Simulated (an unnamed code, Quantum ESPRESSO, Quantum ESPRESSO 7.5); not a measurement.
# Ballistic transmission: 1 layers of Mo in Pd(100), on the host's sites

How well does the junction conduct in the ballistic limit? It is: 1 layers of Mo in Pd(100), on the host's sites.

Calculated with Quantum ESPRESSO 7.5; plane-wave DFT, PBEsol, GBRV ultrasoft pseudopotentials (cross-check by the unnamed code with PAW datasets).

## 1. The starting structure

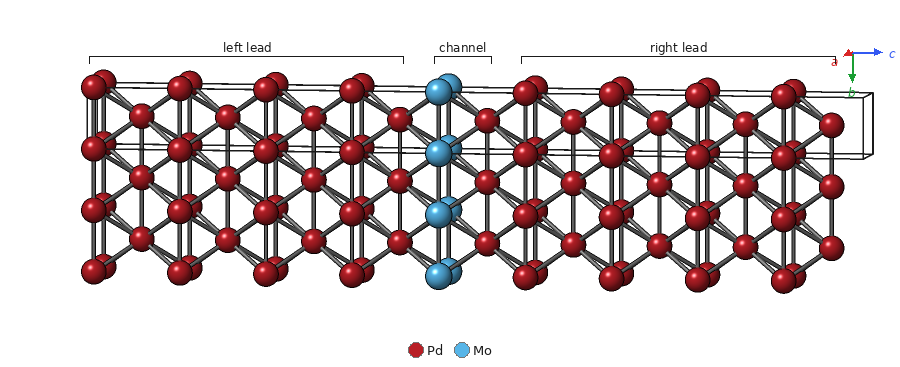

The cell as given, from the side, with the c axis across the page (palladium red, molybdenum blue). 1×3×1 cells are drawn. Some periodic images of atoms are drawn too.

The cell holds 18 atoms: 17 Pd and 1 Mo. Its edges and angles: a = 2.786 Å, b = 2.786 Å, c = 35.523 Å, α = 90.0°, β = 90.0°, γ = 90.0°. It derives from Pd. Regions: left lead, 8 atoms (8 Pd); channel, 2 atoms (1 Mo and 1 Pd); right lead, 8 atoms (8 Pd). The structure is stacked along c, and the current runs across the ab planes.

## 2. SCF with pw.x

One periodic cell holds a stretch of lead, the junction and more lead; the atoms stay as built.

The input, scf.in:

```
&control
  prefix = 'scf'
  outdir = './out'
  pseudo_dir = './pseudo'
  calculation = 'scf'
  tprnfor = .true.
/
&system
  ibrav = 0
  nat = 18
  ntyp = 2
  ecutwfc = 40
  ecutrho = 200
  occupations = 'smearing'
  smearing = 'mv'
  degauss = 0.01
/
&electrons
  conv_thr = 1e-07
  mixing_beta = 0.25
  electron_maxstep = 120
  mixing_mode = 'local-TF'
/
ATOMIC_SPECIES
  Pd  106.4200  pd_pbesol_v1.4.uspp.F.UPF
  Mo  95.9500  mo_pbesol_v1.uspp.F.UPF
CELL_PARAMETERS angstrom
  2.78600071787500 0.00000000000000 0.00000000000000
  0.00000000000000 2.78600071787500 0.00000000000000
  0.00000000000000 0.00000000000000 35.52267901775362
ATOMIC_POSITIONS crystal
  Pd  0.000000000000 0.000000000000 0.000000000000
  Pd  0.500000000000 0.500000000000 0.055457528950
  Pd  0.000000000000 0.000000000000 0.110915057900
  Pd  0.500000000000 0.500000000000 0.166372586849
  Pd  0.000000000000 0.000000000000 0.221830115799
  Pd  0.500000000000 0.500000000000 0.277287644749
  Pd  0.000000000000 0.000000000000 0.332745173699
  Pd  0.500000000000 0.500000000000 0.388202702648
  Mo  0.000000000000 0.000000000000 0.444542471050
  Pd  0.500000000000 0.500000000000 0.500882239452
  Pd  0.000000000000 0.000000000000 0.556339768402
  Pd  0.500000000000 0.500000000000 0.611797297352
  Pd  0.000000000000 0.000000000000 0.667254826301
  Pd  0.500000000000 0.500000000000 0.722712355251
  Pd  0.000000000000 0.000000000000 0.778169884201
  Pd  0.500000000000 0.500000000000 0.833627413151
  Pd  0.000000000000 0.000000000000 0.889084942100
  Pd  0.500000000000 0.500000000000 0.944542471050
K_POINTS automatic
  9 9 1 0 0 0
```

Run with:

```
OMP_NUM_THREADS=1 mpirun -n 4 pw.x -nk 4 -in scf.in > scf.out
```

Log:

```text
Program PWSCF v.7.5 starts
[citation notice left out]

     Parallel version (MPI & OpenMP), running on       4 processor cores
     Number of MPI processes:                 4
     Threads/MPI process:                     1

     MPI processes distributed on     1 nodes
[...]
Current dimensions of program PWSCF are:
     Max number of different atomic species (ntypx) = 10
     Max number of k-points (npk) =  40000
     Max angular momentum in pseudopotentials (lmaxx) =  4
     Message from routine setup:
     using ibrav=0 with symmetry is DISCOURAGED, use correct ibrav instead

     K-points division:     npool     =       4
     Subspace diagonalization in iterative solution of the eigenvalue problem:
     a serial algorithm will be used

     G-vector sticks info
     --------------------
     sticks:   dense  smooth     PW     G-vecs:    dense   smooth      PW
     Sum         437     349    109                88875    63579   11075

     Using Slab Decomposition

     bravais-lattice index     =            0
     lattice parameter (alat)  =       5.2648  a.u.
     unit-cell volume          =    1860.6503 (a.u.)^3
     number of atoms/cell      =           18
     number of atomic types    =            2
     number of electrons       =       286.00
     number of Kohn-Sham states=          172
     kinetic-energy cutoff     =      40.0000  Ry
     charge density cutoff     =     200.0000  Ry
     scf convergence threshold =      1.0E-07
     mixing beta               =       0.2500
     number of iterations used =            8  local-TF  mixing
     Exchange-correlation= SLA  PW   PSX  PSC
                           (   1   4  10   8   0   0   0)

     celldm(1)=   5.264778  celldm(2)=   0.000000  celldm(3)=   0.000000
     celldm(4)=   0.000000  celldm(5)=   0.000000  celldm(6)=   0.000000

     crystal axes: (cart. coord. in units of alat)
               a(1) = (   1.000000   0.000000   0.000000 )
               a(2) = (   0.000000   1.000000   0.000000 )
               a(3) = (   0.000000   0.000000  12.750420 )

     reciprocal axes: (cart. coord. in units 2 pi/alat)
               b(1) = (  1.000000  0.000000  0.000000 )
               b(2) = (  0.000000  1.000000  0.000000 )
               b(3) = (  0.000000  0.000000  0.078429 )

     PseudoPot. # 1 for Pd read from file:
     ./pseudo/pd_pbesol_v1.4.uspp.F.UPF
     Pseudo is Ultrasoft + core correction, Zval = 16.0
     Generated by new atomic code, or converted to UPF format
     Using radial grid of  887 points,  6 beta functions with:
                l(1) =   0
                l(2) =   0
                l(3) =   1
                l(4) =   1
                l(5) =   2
                l(6) =   2
     Q(r) pseudized with  8 coefficients,  rinner =    1.130   1.130   1.130
                                                       1.130   1.130

     PseudoPot. # 2 for Mo read from file:
     ./pseudo/mo_pbesol_v1.uspp.F.UPF
     Pseudo is Ultrasoft + core correction, Zval = 14.0
     Generated by new atomic code, or converted to UPF format
     Using radial grid of  889 points,  6 beta functions with:
                l(1) =   0
                l(2) =   0
                l(3) =   1
                l(4) =   1
                l(5) =   2
                l(6) =   2
     Q(r) pseudized with  6 coefficients,  rinner =    1.000   1.000   1.000
                                                       1.000   1.000

     atomic species   valence    mass     pseudopotential
     Pd               16.00   106.42000     Pd( 1.00)
     Mo               14.00    95.95000     Mo( 1.00)

      8 Sym. Ops. (no inversion) found

   Cartesian axes

     site n.     atom                  positions (alat units)
         1        Pd     tau(   1) = (   0.0000000   0.0000000   0.0000000  )
         2        Pd     tau(   2) = (   0.5000000   0.5000000   0.7071068  )
         3        Pd     tau(   3) = (   0.0000000   0.0000000   1.4142136  )
         4        Pd     tau(   4) = (   0.5000000   0.5000000   2.1213203  )
         5        Pd     tau(   5) = (   0.0000000   0.0000000   2.8284271  )
         6        Pd     tau(   6) = (   0.5000000   0.5000000   3.5355339  )
         7        Pd     tau(   7) = (   0.0000000   0.0000000   4.2426407  )
         8        Pd     tau(   8) = (   0.5000000   0.5000000   4.9497475  )
         9        Mo     tau(   9) = (   0.0000000   0.0000000   5.6681032  )
        10        Pd     tau(  10) = (   0.5000000   0.5000000   6.3864589  )
        11        Pd     tau(  11) = (   0.0000000   0.0000000   7.0935657  )
        12        Pd     tau(  12) = (   0.5000000   0.5000000   7.8006724  )
        13        Pd     tau(  13) = (   0.0000000   0.0000000   8.5077792  )
        14        Pd     tau(  14) = (   0.5000000   0.5000000   9.2148860  )
        15        Pd     tau(  15) = (   0.0000000   0.0000000   9.9219928  )
        16        Pd     tau(  16) = (   0.5000000   0.5000000  10.6290996  )
        17        Pd     tau(  17) = (   0.0000000   0.0000000  11.3362063  )
        18        Pd     tau(  18) = (   0.5000000   0.5000000  12.0433131  )

     number of k points=    15  Marzari-Vanderbilt smearing, width (Ry)=  0.0100
                       cart. coord. in units 2pi/alat
        k(    1) = (   0.0000000   0.0000000   0.0000000), wk =   0.0246914
        k(    2) = (   0.0000000   0.1111111   0.0000000), wk =   0.0987654
        k(    3) = (   0.0000000   0.2222222   0.0000000), wk =   0.0987654
        k(    4) = (   0.0000000   0.3333333   0.0000000), wk =   0.0987654
        k(    5) = (   0.0000000   0.4444444   0.0000000), wk =   0.0987654
        k(    6) = (   0.1111111   0.1111111   0.0000000), wk =   0.0987654
        k(    7) = (   0.1111111   0.2222222   0.0000000), wk =   0.1975309
        k(    8) = (   0.1111111   0.3333333   0.0000000), wk =   0.1975309
        k(    9) = (   0.1111111   0.4444444   0.0000000), wk =   0.1975309
        k(   10) = (   0.2222222   0.2222222   0.0000000), wk =   0.0987654
[...]
k(   15) = (   0.4444444   0.4444444   0.0000000), wk =   0.0987654

     Dense  grid:    88875 G-vectors     FFT dimensions: (  24,  24, 320)

     Smooth grid:    63579 G-vectors     FFT dimensions: (  24,  24, 288)

     Estimated max dynamical RAM per process >     329.45 MB

     Estimated total dynamical RAM >       1.22 GB

     Initial potential from superposition of free atoms

     starting charge     277.4989, renormalised to     286.0000

     negative rho (up, down):  1.272E+00 0.000E+00
[...]
16.2348  16.2999  16.3537  16.4400  16.4870  16.5835  16.6315  16.7666
    16.7834  16.7839  16.7925  16.8535  16.8889  16.9310  16.9480  16.9569
    16.9745  17.0877  17.1318  17.2258  17.2909  17.4545  17.5864  17.5962
    17.7281  17.7883  17.8180  17.8416  17.9014  17.9031  17.9468  17.9485
    18.6268  18.6651  19.8795  19.9208  19.9773  20.0696  21.6157  21.7104
    23.2917  23.4022  24.3132  26.4826  26.7246  26.7247  27.3691  27.4135
    28.3152  28.3976  28.4603  29.4371

          k = 0.0000 0.3333 0.0000 (  7964 PWs)   bands (ev):

   -43.1193 -32.3887 -32.3877 -32.3422 -32.3407 -32.1788 -32.1787 -31.9855
   -31.9849 -31.9759 -31.9747 -31.9577 -31.9574 -31.9353 -31.9334 -31.9136
   -31.9122 -31.8972 -31.8905 -31.8727 -31.8681 -31.8494 -31.8484 -31.8421
   -31.8205 -31.7931 -31.7689 -31.7549 -31.7522 -31.7485 -31.7467 -31.7381
   -31.7333 -31.7299 -31.7231 -31.7229 -31.7210 -31.7196 -31.7178 -31.7106
   -31.7081 -31.7062 -31.7032 -31.6983 -31.6974 -31.6963 -31.6931 -31.6891
   -31.6793 -31.6792 -31.6559 -31.6559 -17.3881 -17.2634 -16.7382  12.6970
    12.7594  12.8627  12.8987  12.9161  12.9333  12.9553  12.9898  13.0361
    13.0805  13.1042  13.3037  13.3294  13.5115  13.5476  13.6430  13.7069
    13.7305  14.3225  14.3279  14.4336  14.4557  14.4986  14.5514  14.6575
    14.7297  14.7542  14.7977  14.9163  15.0007  15.1357  15.2167  15.2438
    15.2721  15.3022  15.3130  15.3155  15.3322  15.3395  15.3527  15.3639
    15.4026  15.4147  15.4215  15.4439  15.4536  15.4572  15.4580  15.4620
    15.5053  15.5145  15.5849  15.6081  15.6230  15.7036  15.7298  15.7311
    15.8336  15.8650  15.9008  15.9741  16.0296  16.0524  16.0619  16.1637
    16.1734  16.2926  16.3229  16.3314  16.3748  16.3775  16.4893  16.5218
    16.5882  16.6602  16.8711  17.0128  17.2527  17.3118  17.3485  17.3829
    17.4470  17.4601  17.5481  17.5766  17.5886  17.6423  17.6899  17.7089
    17.7176  17.8194  17.8231  17.8462  17.8828  17.8843  17.9968  18.6661
    19.3267  19.3451  19.4445  19.9802  20.9191  20.9749  22.5848  22.6747
    23.6108  23.6661  23.8980  25.1085  25.1457  25.4804  25.5306  25.7836
    25.8552  26.5753  26.8027  26.8246

          k = 0.0000 0.4444 0.0000 (  7936 PWs)   bands (ev):

   -43.0996 -32.3861 -32.3852 -32.3837 -32.3828 -32.1748 -32.1747 -32.0166
   -32.0163 -32.0065 -32.0061 -31.9890 -31.9885 -31.9669 -31.9663 -31.9472
   -31.9467 -31.9265 -31.9239 -31.9200 -31.9060 -31.9019 -31.8334 -31.8126
   -31.7880 -31.7781 -31.7687 -31.7607 -31.7533 -31.7375 -31.7343 -31.7304
   -31.7299 -31.7277 -31.7237 -31.7207 -31.7191 -31.7188 -31.7169 -31.7136
   -31.7130 -31.7130 -31.7093 -31.7072 -31.7053 -31.7053 -31.7038 -31.7037
   -31.6964 -31.6964 -31.6616 -31.6616 -17.5553 -17.2434 -16.7226  12.6836
    12.7038  12.8602  12.8627  12.9031  12.9126  13.0485  13.0573  13.1527
    13.1599  13.3934  13.3940  13.5637  13.5757  13.8137  13.8443  13.9482
    14.1081  14.4382  14.4869  14.6105  14.6816  14.7336  14.7383  14.8302
    14.8449  14.9035  14.9376  14.9603  15.0057  15.0689  15.1044  15.1087
    15.1296  15.1480  15.1482  15.1577  15.1770  15.1784  15.1914  15.1956
    15.2277  15.2317  15.2360  15.2581  15.3176  15.3336  15.3393  15.3819
    15.4443  15.4471  15.6162  15.6255  15.7837  15.7880  15.9031  15.9278
    15.9696  15.9864  15.9887  16.0958  16.1233  16.1442  16.3208  16.3739
    16.6476  16.6656  16.7013  16.7830  16.9590  17.0170  17.0234  17.0799
    17.1309  17.2614  17.3000  17.3206  17.4064  17.4911  17.5063  17.6382
    17.6516  17.7732  17.7756  17.7936  17.8411  17.8423  17.9425  18.3266
    18.3806  18.4948  18.6325  18.8573  18.9700  19.0595  19.0815  19.1290
    19.3590  19.3875  19.7170  20.0039  20.3581  20.5314  20.9412  21.0493
    21.1517  21.1770  22.5386  24.9611  24.9617  25.1109  25.1941  25.6014
    25.6859  25.9535  26.0015  26.6625

          k = 0.1111 0.1111 0.0000 (  8009 PWs)   bands (ev):

   -43.1653 -32.3983 -32.3969 -32.2152 -32.2149 -32.2131 -32.2129 -31.9751
   -31.9686 -31.9546 -31.9337 -31.9124 -31.8911 -31.8699 -31.8463 -31.8236
   -31.8222 -31.8175 -31.8069 -31.7995 -31.7983 -31.7922 -31.7914 -31.7790
   -31.7785 -31.7754 -31.7691 -31.7640 -31.7609 -31.7606 -31.7490 -31.7488
   -31.7465 -31.7346 -31.7322 -31.7280 -31.7199 -31.7143 -31.7139 -31.7071
   -31.6985 -31.6942 -31.6862 -31.6848 -31.6755 -31.6724 -31.6622 -31.6622
   -31.6600 -31.6598 -31.6542 -31.6542 -17.3102 -16.8822 -16.8747  11.3681
    11.5482  11.5919  11.9325  11.9509  12.4908  12.5459  12.9340  13.0957
    13.1445  13.1852  13.1895  13.2413  13.3116  13.3488  13.3645  13.3822
    13.4699  13.5212  13.5330  13.5988  13.6222  13.6247  13.6833  13.7731
    13.9619  14.0634  14.2701  14.3764  14.5689  14.6576  14.7677  14.8234
    14.8430  14.8829  14.8883  15.1968  15.2453  15.3468  15.3703  15.3774
    15.4386  15.4425  15.4487  15.4592  15.4778  15.4805  15.5082  15.5216
    15.5267  15.5333  15.6298  15.6625  15.7349  15.8107  15.9553  16.0936
    16.1223  16.1665  16.2447  16.2448  16.3171  16.3359  16.3514  16.4168
    16.4252  16.4383  16.4690  16.5400  16.5889  16.6078  16.6203  16.7587
    16.7698  16.7993  16.8464  16.8603  16.8801  16.9341  17.0339  17.1182
    17.1267  17.1859  17.2691  17.3288  17.3383  17.3947  17.4340  17.4362
    17.4573  17.4966  17.6415  17.7589  17.8245  17.8825  18.0208  18.1167
    18.3458  18.6178  19.3118  19.6181  19.6496  20.1863  20.8048  20.9461
    22.1851  22.3275  23.0217  28.2303  29.0424  29.1832  29.8054  30.0512
    30.0660  30.1060  30.3146  30.3304

[...]
the Fermi energy is    17.8724 ev

!    total energy              =   -3516.21153763 Ry
     estimated scf accuracy    <       0.00000006 Ry
     smearing contrib. (-TS)   =       0.00156789 Ry
     internal energy E=F+TS    =   -3516.21310552 Ry

     The total energy is F=E-TS. E is the sum of the following terms:
     one-electron contribution =    -833.76904482 Ry
     hartree contribution      =     650.03259451 Ry
     xc contribution           =    -547.96616492 Ry
     ewald contribution        =   -2784.51049030 Ry

     convergence has been achieved in  28 iterations

     negative rho (up, down):  1.290E+00 0.000E+00

     Forces acting on atoms (cartesian axes, Ry/au):

     atom    1 type  1   force =     0.00000000    0.00000000   -0.00037950
     atom    2 type  1   force =     0.00000000    0.00000000    0.00031099
     atom    3 type  1   force =     0.00000000    0.00000000    0.00010412
     atom    4 type  1   force =     0.00000000    0.00000000    0.00093597
     atom    5 type  1   force =     0.00000000    0.00000000   -0.00167718
     atom    6 type  1   force =     0.00000000    0.00000000   -0.00443911
     atom    7 type  1   force =     0.00000000    0.00000000   -0.00741066
     atom    8 type  1   force =     0.00000000    0.00000000    0.03217451
     atom    9 type  2   force =     0.00000000    0.00000000    0.00001458
     atom   10 type  1   force =     0.00000000    0.00000000   -0.03219951
     atom   11 type  1   force =     0.00000000    0.00000000    0.00740546
     atom   12 type  1   force =     0.00000000    0.00000000    0.00445765
     atom   13 type  1   force =     0.00000000    0.00000000    0.00167747
     atom   14 type  1   force =     0.00000000    0.00000000   -0.00095744
     atom   15 type  1   force =     0.00000000    0.00000000   -0.00010524
     atom   16 type  1   force =     0.00000000    0.00000000   -0.00028844
     atom   17 type  1   force =     0.00000000    0.00000000    0.00038441
     atom   18 type  1   force =     0.00000000    0.00000000   -0.00000806

     Total force =     0.047215     Total SCF correction =     0.002350

[...]
=------------------------------------------------------------------------------=
   JOB DONE.
=------------------------------------------------------------------------------=
```

Wall time 4.6 min (4 MPI ranks of Intel Xeon 6975P-C (Granite Rapids), shared host); peak memory 1.5 GiB.

Numbers from this step:

* free energy: -47840.4951 eV
* Fermi energy: 17.87 eV

The program's own clock; routines nest. Time by routine:

```csv
routine,wall time (s),calls
PWSCF,272.5,1
electrons,264.1,1
c_bands,224.1,28
cegterg,192.6,112
h_psi,102.1,358
fftw,64.62,104968
vloc_psi,64.53,358
sum_band,32.94,28
calbec,27.64,486
h_psi:calbec,18.34,358
add_vuspsi,17.47,358
s_psi,17.4,358
cdiaghg,9.68,354
init_run,6.07,1
```

The run needed 28 iterations to bring the estimated error under 1e-07 Ry; the largest force on any atom, held or free, is 0.83 eV/Å.

[end of part 1 of 4]

[Logs are printed without paths, hosts, clocks, repeated set-up lines and the standing remarks that a program may print on its own settings, such as how far it seeks lower states.]

[Hosts, paths, dates, database ids (printed as entryN), source tags and the programs' standing remarks are cut or masked in the printed files.]

[Maps of the electrostatic potential energy from the unnamed code leave out the sawtooth potential of an applied field or a dipole correction, so their vacuum need not be flat; planar profiles and work functions include it.]
